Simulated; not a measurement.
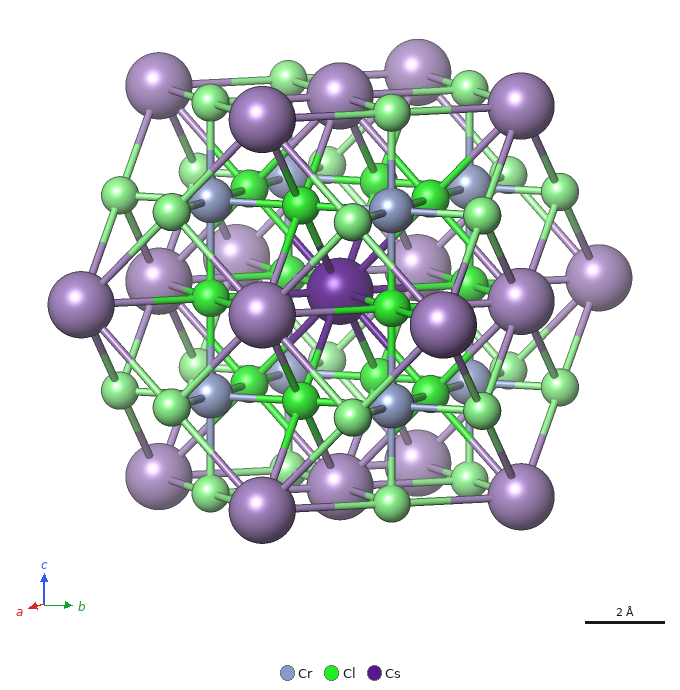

Fig. 1: The structure (ball-and-stick view of the cell of the calculation, seen slightly off an axis; neighbours outside the cell are drawn fainter).

CsCrCl₃: band-structure calculation

- system: CsCrCl₃ (Pm-3m, 5 atoms in the cell)
- method: DFT with PBE, PAW plane waves, Ueff = 3.61 eV on Cr d, spin-polarised

The structure is a generated one, with these elements put on the sites of a known structure type; it need not be a known phase. Figures and captions count atoms from 1; the log counts them from 0 in places.

**The input**
```yaml
crystal:
  lattice:
    - [5.01160545, 0.0, 0.0]
    - [0.0, 5.01160545, 0.0]
    - [0.0, 0.0, 5.01160545]
  atoms:
    - { symbol: Cr, position: [0.0, 0.0, 0.0], spin: 4.0 }
    - { symbol: Cl, position: [0.5, 0.0, 0.0] }
    - { symbol: Cl, position: [0.0, 0.5, 0.0] }
    - { symbol: Cl, position: [0.0, 0.0, 0.5] }
    - { symbol: Cs, position: [0.5, 0.5, 0.5] }
kpoints:
  mp_grid: { grid: [5, 5, 5], shift: [0, 0, 0] }
  band_path:
    path:
      - [0.0, 0.0, 0.0]
      - [0.0, 0.5, 0.0]
      - [0.5, 0.5, 0.0]
      - [0.0, 0.0, 0.0]
      - [0.5, 0.5, 0.5]
      - [0.0, 0.5, 0.0]
      - [0.5, 0.5, 0.5]
      - [0.5, 0.5, 0.0]
    npoints: 8
magnetization:
  spin_polarized: true
scf:
  occupations: { method: fermi_dirac }
  lower_state_search: "off"
  max_iter: 200
hamiltonian:
  pseudopotentials: { kind: paw }
  xc: pbe
  hubbard:
    projectors: all-electron-ortho-atomic
    sites: [{ species: Cr, l: d, u_eff: 3.61 }]
basis:
  ecutwfc: 420
  fft_grid_basis: typed
output:
  forces: true
  stress: true
  eigenvalues: true
  bader: true
  populations: true
  elf: true
  write_potential: true
  volumetric_format: npy
  dos:
    e_range: [-12, 8]
    de: 0.05
    projected: { site_lists: { Cl: [Cl], Cr: [Cr], Cs: [Cs] } }
checkpoint:
  read: saved_state
```

Run on 1 thread of an x86-64 CPU, shared host.

**The program's output**
```
Warning: checkpoint.read: basis.xc_grid differs: saved 1, current 2 (points along each axis for each point of the dense box; where the key is left out runs that use forces, runs that use the stress, dielectric runs by a finite field, finite-displacement phonons, runs of phonons.displacement_patterns under a GGA or a meta-GGA, phonons by method: dfpt, dielectric runs by the response, runs on support functions, runs on PAW files under a meta-GGA or a hybrid on one, runs at kind: all_electron or under a hybrid on a GGA, runs under a text's formulas of a gradient, and runs on PAW files that evaluate rPW86 or Becke's exchange or LYP's correlation can take a finer level, which can go by the root key accuracy; a number is taken as typed: the saved number, typed, holds this deck to the state's level, where the deck is accepted there); the SCF iterates at this deck's level from the saved density; a trajectory continued from that state goes on on another energy surface; basis.xc_grid: 1, typed and accepted, keeps it on the saved one
Cr: projections on atomic orbitals take those of the free atom [Ne] 3s2 3p6 3d5 4s1, of charge +0.00 (hamiltonian.pseudopotentials.projection_atoms); the dataset's partial waves leave at most 7.0e-7 of an orbital's norm unspanned inside its sphere
Cl: projections on atomic orbitals take those of the free atom [Ne] 3s2 3p5, of charge +0.00 (hamiltonian.pseudopotentials.projection_atoms); the dataset's partial waves leave at most 2.1e-7 of an orbital's norm unspanned inside its sphere
Cs: projections on atomic orbitals take those of the free atom [Kr 4d10] 5s2 5p6 6s1, of charge +0.00 (hamiltonian.pseudopotentials.projection_atoms); the dataset's partial waves leave at most 8.5e-6 of an orbital's norm unspanned inside its sphere
Engine: dft, x86_64-unknown-linux-gnu
Pseudopotentials: kind: paw
Pseudopotential: Cr, paw, valence charge 14, recommended cutoff 420 eV (normal), Cr.paw
Pseudopotential: Cl, paw, valence charge 7, recommended cutoff 420 eV (normal), Cl.paw
Pseudopotential: Cs, paw, valence charge 9, recommended cutoff 420 eV (normal), Cs.paw
Functional definition: PBE
  parameter kappa = 0.804
  parameter beta = 0.06672455060314922
  exchange = pbe_x(kappa = kappa, mu = beta*pi^2/3)
  correlation = pbe_c(beta = beta)
Crystal: 5 atoms, lattice volume = 125.872 Å³
Basis set: ecut = 420 eV, 2517 PW (Γ), exchange–correlation on 72×72×72 points (8 copies of the dense FFT grid, shifted against one another)
Bands: 29, of which v1, the nominal top of the filled ones, is band 22 counted from 1 (21 counted from 0)
Symmetry: 48 space group operations
Space group: Pm-3m (ITA 221), of the structure as read, at distance tolerance 5.0e-5 Å
Magnetic group: BNS 221.92 (UNI 1594), of the structure as read, at distance tolerance 5.0e-5 Å
k-points: 10 of 125
Non-local potential: Cr, projectors of the file, l = 0: 3, l = 1: 2, l = 2: 3, l = 3: 1
Non-local potential: Cl, projectors of the file, l = 0: 2, l = 1: 2, l = 2: 2
Non-local potential: Cs, projectors of the file, l = 0: 3, l = 1: 2, l = 2: 2, l = 3: 2
PAW form: soft (Blöchl's): semilocal exchange-correlation on the pseudo side does not see the compensation charge
PAW one-centre angular grid: Cr, 590 points (default); XC on 64 Gauss nodes
PAW one-centre angular grid: Cl, 110 points (default); XC on 64 Gauss nodes
PAW one-centre angular grid: Cs, 194 points (default); XC on 64 Gauss nodes
Initial density: read from a saved state, or passed on in memory by an earlier SCF of this step, an earlier step, the calling program or the single point that the run made first
Starting moments: Σ|m| = 4 μB on 1 of 5 sites; this step starts from the density that it was given
Initial wavefunctions: pseudopotential atomic-orbital guess
Functional: x = pbe(κ = 0.804, μ = 0.2195149727645171), c = pbe(β = 0.06672455060314922)
iter 1 solved again at ethr=1.64e-6 eV; its pass at ethr=3.10e-3 eV (dr2=7.24e-4 eV) is discarded
SCF iter   1: F=—  HF=-12292.467808 eV  |F-HF|=—  |Δ(HF+E_count)|=         —  Δρ=2.28e-3 (↑2.28e-3 ↓1.31e-3)  dr2=5.94e-4  dr2_m=1.78e-3  M=4.000 μB ∫|m|=4.352 μB  β_m=1.00  ethr=1.64e-6  ⟨swp⟩=3.0  Hψ=4114  notcnv=0
preconditioner: auto → Kerker (q_TF=auto, 2.290 Å⁻¹)  [metal: Δε(μ)=0.195 eV  Ē_g=11.061 eV  σ=0.100 eV  W_gap=0.44  n_scr=26 (ndim 8)  ℏωp=19.3 eV  f_vac=0.018  D(μ)=1.12/eV (n_scr^D=6)]
spin=Collinear: Kerker preconditioning applied to the charge; magnetization (m = ρ↑ − ρ↓) channel mixes plain (no charge-response kernel on spin).
SCF iter   2: F=—  HF=-12292.508656 eV  |F-HF|=—  |Δ(HF+E_count)|=   4.08e-2  Δρ=1.07e-3 (↑1.07e-3 ↓9.09e-4)  dr2=3.10e-4  dr2_m=2.67e-5  M=4.000 μB ∫|m|=4.349 μB  β_m=1.00  ethr=1.35e-6  ⟨swp⟩=2.0  Hψ=1160  notcnv=0
SCF iter   3: F=—  HF=-12292.517986 eV  |F-HF|=—  |Δ(HF+E_count)|=   9.33e-3  Δρ=7.18e-5 (↑7.18e-5 ↓5.54e-5)  dr2=7.08e-6  dr2_m=9.36e-7  M=4.000 μB ∫|m|=4.351 μB  β_m=1.00  ethr=7.05e-7  ⟨swp⟩=2.0  Hψ=1038  notcnv=0
SCF iter   4: F=—  HF=-12292.518026 eV  |F-HF|=—  |Δ(HF+E_count)|=   3.97e-5  Δρ=2.96e-5 (↑2.68e-5 ↓2.96e-5)  dr2=3.44e-6  dr2_m=1.09e-7  M=4.000 μB ∫|m|=4.351 μB  β_m=1.00  ethr=1.61e-8  ⟨swp⟩=2.2  Hψ=915  notcnv=0
SCF iter   5: F=—  HF=-12292.518032 eV  |F-HF|=—  |Δ(HF+E_count)|=   5.95e-6  Δρ=2.18e-5 (↑2.18e-5 ↓1.18e-5)  dr2=1.51e-6  dr2_m=1.06e-7  M=4.000 μB ∫|m|=4.351 μB  β_m=1.00  ethr=7.82e-9  ⟨swp⟩=2.0  Hψ=947  notcnv=0
SCF iter   6: F=—  HF=-12292.518034 eV  |F-HF|=—  |Δ(HF+E_count)|=   1.98e-6  Δρ=2.38e-5 (↑2.38e-5 ↓7.00e-6)  dr2=1.13e-6  dr2_m=9.91e-8  M=4.000 μB ∫|m|=4.351 μB  β_m=0.30  ethr=3.44e-9  ⟨swp⟩=2.1  Hψ=955  notcnv=0
Mixer restart at iter 6: flushing history
spin-set hold released at iteration 6 (site moments contracting): the magnetisation degrees of freedom join the quasi-Newton model from the next iteration; the mixer history was flushed
SCF iter   7: F=—  HF=-12292.518034 eV  |F-HF|=—  |Δ(HF+E_count)|=   6.68e-7  Δρ=1.08e-5 (↑1.08e-5 ↓5.05e-6)  dr2=4.63e-7  dr2_m=1.42e-8  M=4.000 μB ∫|m|=4.351 μB  β_m=0.54  ethr=2.57e-9  ⟨swp⟩=1.6  Hψ=670  notcnv=0
SCF iter   8: F=—  HF=-12292.518035 eV  |F-HF|=—  |Δ(HF+E_count)|=   7.85e-7  Δρ=3.83e-6 (↑3.83e-6 ↓3.07e-6)  dr2=1.40e-7  dr2_m=4.33e-10  M=4.000 μB ∫|m|=4.351 μB  β_m=0.63  ethr=1.05e-9  ⟨swp⟩=2.2  Hψ=778  notcnv=0
SCF iter   9: F=-12292.518035 eV  HF=-12292.518035 eV  |F-HF|=1.41e-8  |Δ(HF+E_count)|=   2.19e-8  Δρ=1.96e-6 (↑1.96e-6 ↓1.61e-6)  dr2=3.52e-8  dr2_m=5.61e-10  M=4.000 μB ∫|m|=4.351 μB  ethr=2.27e-10  ⟨swp⟩=7.1  Hψ=3028  notcnv=0
SCF 1 converged in 9 iterations: F = -12292.518035 eV  dr2 = 3.52e-8
  greatest PAW one-centre occupation: 1.000 electrons in one spin orbital (limit 2), on the Cr atom at site 0 (counted from 0), in its partial waves of l = 0
NSCF: frozen V_eff on 57 k-points
SCF converged after 9 iterations
Magnetization: 4.0000 μB (24.0000 up, 20.0000 down)
Absolute magnetization: 4.3489 μB (∫|ρ↑−ρ↓|, with the PAW one-centre terms)
Spin contamination: 0.0911 ħ² per cell (⟨S²⟩ above its minimum at these occupations)
Per-site moments (μB) at R_I (Å): [(3.6202669614985914, 1.0336436240625), (-0.03994478694199843, 1.0336436240625), (-0.03994478694200147, 1.0336436240625), (-0.039944786942000515, 1.0336436240625), (0.002183264722133385, 1.4617928318096645)]
Free energy (F): -12292.518035 eV
Harris-Foulkes:  -12292.518035 eV  (|F-HF|=1.41e-8)
Internal energy: -12292.482289 eV  (E = F + TS)
E sigma→0 (E₀):  -12292.500162 eV
Entropy (-TS):   -0.035746 eV (-7.149 meV/atom)
Fermi energy:    6.014992 eV
--- Per-component energies (eV) ---
  E_band       = -373.592734
  E_kinetic    = 970.270379
  E_local      = -3235.798779  (includes V_loc(G=0)·N_el)
  E_nonlocal   = 201.762931
  E_hartree    = 1312.013461
  E_xc         = -634.955507
  E_vxc        = -670.058498  (∫ρ·V_xc dr)
  E_hubbard    = 1.344818  (on-site DFT+U / exact-exchange correction)
  E_vhub       = -5.686427  (the Hubbard potential's part of the band-sum identity)
  E_paw        = -8245.095608  (= ΣΔE_a)
  E_vpaw       = -258.106223  (= ΣTr[D̂ρ^β])
  E_aug_tail   = 0.000635  (compensation charges beyond the density's cutoff)
  E_ewald      = -2662.024620
  E_smearing   = -0.035746  (= −TS)
  E_closure    = -0.000000  (closes the sum)
  Σ components = -12292.518035   (vs F -12292.518035, Δ=0.00e0)
--- Forces (eV/Å), atoms counted from 1 ---
  atom   1  Cr    -0.00000000    -0.00000000     0.00000000
  atom   2  Cl    -0.00000000    -0.00000000     0.00000000
  atom   3  Cl     0.00000000     0.00000000     0.00000000
  atom   4  Cl     0.00000000    -0.00000000     0.00000000
  atom   5  Cs     0.00000000    -0.00000000     0.00000000
  max |Σ_I F_I| component: 2.83e-29 eV/Å
--- Stress (GPa, compression-positive) ---
        2.695514       0.000000      -0.000000
        0.000000       2.695514       0.000000
       -0.000000       0.000000       2.695514
  P = ⅓ Tr σ = 2.6955 GPa (26.955 kbar)
--- Band table (eV; the first three rows and the last of 20) ---
  k-point 0 ↑: bands = ["-66.4695", "-37.8551", "-37.8551", "-37.8551", "-14.4427", "-9.4870", "-8.8059", "-8.8059", "-1.4489", "-1.4489", "-1.4489", "1.5724", "1.5724", "1.5724", "3.0170", "3.0170", "3.0170", "3.3177", "3.3177", "3.3177", "3.8412", "3.8412", "3.8412", "4.9444", "4.9444", "8.7997", "10.4821", "10.4821", "10.7738"]
  k-point 1 ↑: bands = ["-66.4695", "-37.8552", "-37.8550", "-37.8550", "-14.4361", "-9.4405", "-8.8446", "-8.8024", "-1.4147", "-1.4147", "-1.3845", "1.2823", "1.5669", "1.5669", "2.5769", "2.5769", "3.0221", "3.2221", "3.2687", "3.5288", "3.5288", "4.0288", "4.0288", "4.9437", "5.4581", "9.4792", "10.8903", "10.9266", "11.3402"]
  k-point 2 ↑: bands = ["-66.4696", "-37.8554", "-37.8550", "-37.8550", "-14.4254", "-9.3567", "-8.9132", "-8.7967", "-1.3562", "-1.3562", "-1.2781", "0.8799", "1.5562", "1.5562", "2.2143", "2.2143", "2.6977", "3.0304", "3.0776", "3.4880", "3.4880", "4.3702", "4.3702", "4.9424", "5.8469", "11.1224", "11.7603", "11.8156", "12.3152"]
  k-point 9 ↓: bands = ["-62.5447", "-33.9852", "-33.9852", "-33.9852", "-14.4010", "-9.0310", "-8.9438", "-8.9438", "-1.6190", "-1.6190", "-1.5487", "0.1373", "2.3694", "2.3694", "2.4778", "2.6428", "2.6428", "3.9241", "3.9241", "3.9847", "10.6424", "10.7265", "10.7265", "11.2337", "11.2337", "11.5052", "11.7137", "11.7137", "12.5759"]
Occupation matrices written to [file]
--- Löwdin populations: 5 sites ---
  site symbol       q [e]    m [muB]
     0     Cr     13.0652     4.0586
     1     Cl      7.5055    -0.0441
     2     Cl      7.5055    -0.0441
     3     Cl      7.5055    -0.0441
     4     Cs      8.2235     0.0100
  spilling = 0.004425 (of n_electrons = 44.000000)
--- Bader charges: 5 sites ---
  site symbol  charge [e]  shift [e]    m [muB]
     0     Cr      1.3261     0.0011     3.8853
     1     Cl     -0.7254     0.0004     0.0364
     2     Cl     -0.7254     0.0004     0.0364
     3     Cl     -0.7254     0.0004     0.0364
     4     Cs      0.8501     0.0000     0.0056
  estimated error of the sums over rays = 3.5e-4 e
```

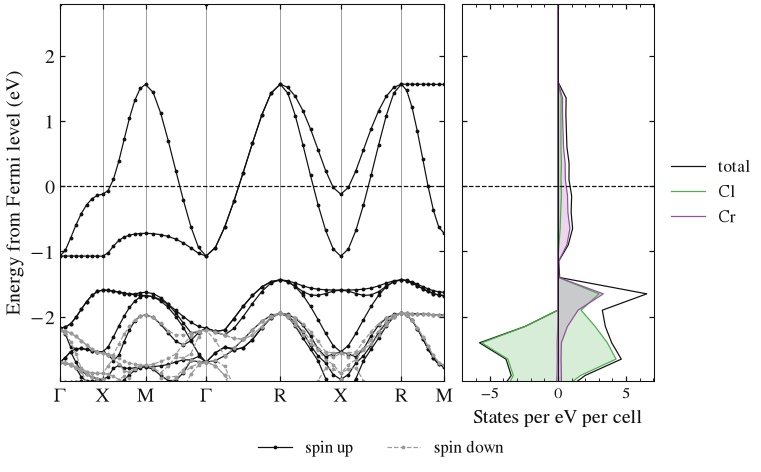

Fig. 2: Band structure along Γ–X–M–Γ–R–X–R–M and density of states (projected on Löwdin-orthogonalised atomic shells), with energies from the Fermi level. One spin channel is metallic and the other has a gap: a half-metal.

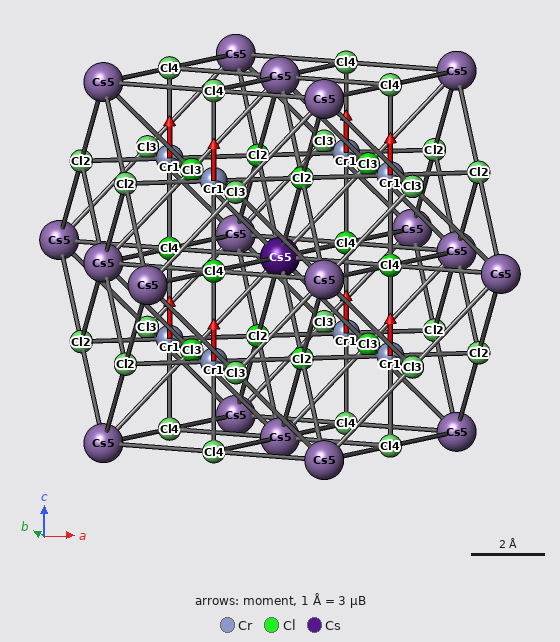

Fig. 3: Magnetic moments of the sites as red arrows (ball-and-stick view of the cell of the calculation, seen slightly off an axis; neighbours outside the cell are drawn fainter; atoms are numbered from 1 in the order of the input); small moments hardly show. The run is collinear, so the axis drawn is arbitrary. Site moments: Cr1 (3.62 μB). They are counted near the atoms and needn't add up to the moment of the cell.

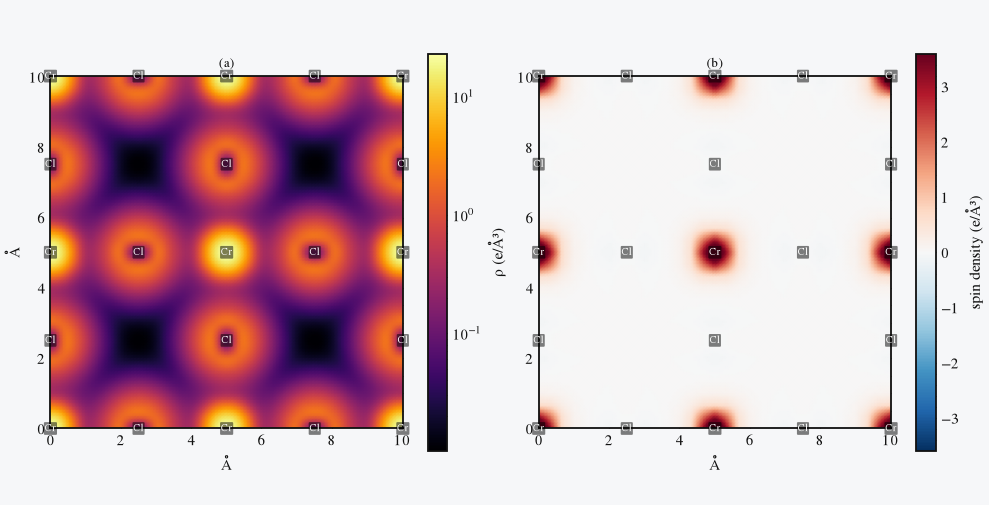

Fig. 4: (a) valence pseudo-density; (b) spin density on the plane of lattice vectors 2 and 3 of the input at fractional height 0.000 along vector 1, 2 × 2 cells, interpolated from points about 0.3 Å apart. The plane passes within 0.2 Å of Cr and Cl sites. The density in this plane falls to 0.011 e/Å³ at its lowest. The fields are smooth PAW fields, not the true ones close to the nuclei.

**Summary**

| quantity | value |
| --- | --- |
| outcome | converged |
| space group (tolerance 0.01 Å) | Pm-3m (221) |
| electrons treated | 44 |
| free energy | −12292.5180 eV |
| Fermi energy | 6.015 eV |
| net moment of the cell | 4.00 μB |
| integrated absolute moment | 4.35 μB |
| pressure | 2.70 GPa |
| electronic character | half-metal |
| largest force (length of the vector) | under 0.001 eV/Å |
| wall time | 30 s |
| peak memory | 0.63 GiB |

**Notes**

Warnings of the run: the state was not tested for a lower one.
